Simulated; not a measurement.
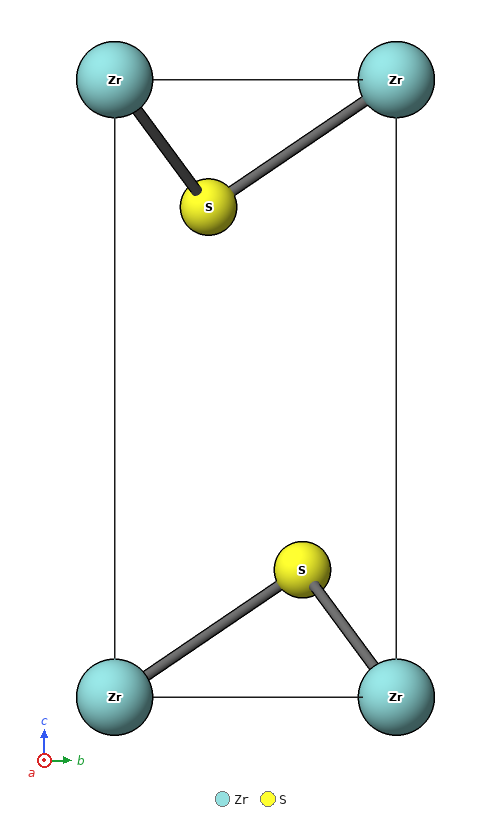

The figure gives a ball-and-stick picture of the atoms, viewed along the a axis. The parallelepiped is the conventional unit cell.

Edges and angles: a = 3.69 Å, b = 3.69 Å, c = 7.01 Å, α = 90.00°, β = 90.00°, γ = 120.00°.

The composition is ZrS2.

**Describe the environment of the S atoms.**

Each S has three Zr in a trigonal pyramidal arrangement at about 2.6 Å.

**Is the bonded network molecular, chain-like, layered or three-dimensional?**

The contacts within bonding distance build ZrS2 layers parallel to (001).

It goes back to a structure type known for this compound. It was relaxed at fixed volume with DFT PBE, scalar-relativistic, plane waves, PAW.

Time and hardware: a run of the PBE fixed-volume relaxation behind this (3 atoms in its input) took 10 s on 2 threads of Arm Neoverse V2, with a peak memory of 0.41 GiB. The host was shared, and the program was a development build.
